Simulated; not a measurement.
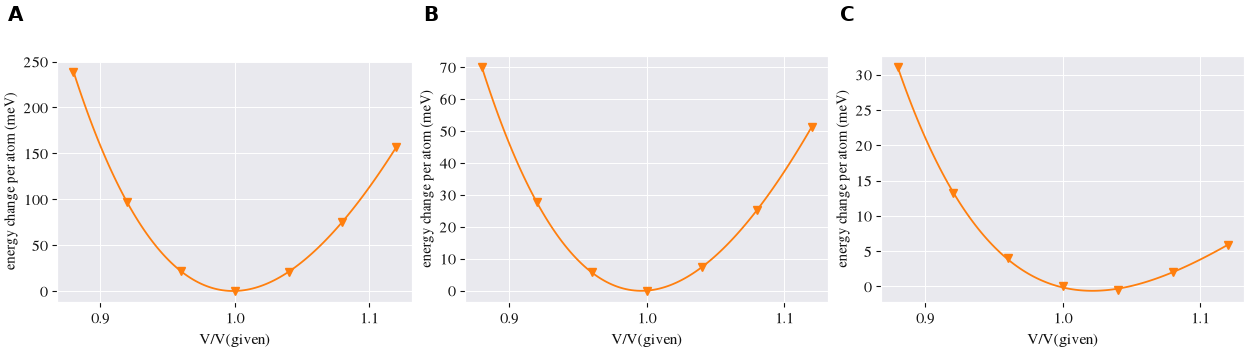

Each panel shows the energy change per atom against V/V(given) for one of these solids: Al, Im-3m (No. 229), 16.2 Å³/atom; Hg, Fm-3m (No. 225), 26.7 Å³/atom; Ru, Im-3m (No. 229), 13.9 Å³/atom.

Computed with an electronic-structure code: plane-wave DFT, scalar-relativistic PAW made under PBE with cores redone for the functional, no dispersion; the given relaxed cell is scaled uniformly, energy at zero smearing counts from the unscaled cell, pressure at the given Fermi-Dirac smearing is positive in compression. Level: r2SCAN, no spin polarisation.

Which panel belongs to which solid?

Answer. A is Ru (energy change per atom from 0 meV to 239 meV, V0 13.93 Å³/atom, B0 305 GPa); B is Al (energy change per atom from 0.00 meV to 70.02 meV, V0 16.18 Å³/atom, B0 81.5 GPa); C is Hg (energy change per atom from −0.50 meV to 31.07 meV, V0 27.32 Å³/atom, B0 11.6 GPa).

For Hg, limits of the calculation: no dispersion: the cell expands far past the measured one.

Run times: 21 timed runs behind this (r2SCAN equation of state) took 2 to 8.8 s of wall time each (median 4.4 s), on one thread of Intel Xeon Platinum 8259CL (Skylake/Cascade Lake). The hosts were shared with other jobs. The program was a development build.
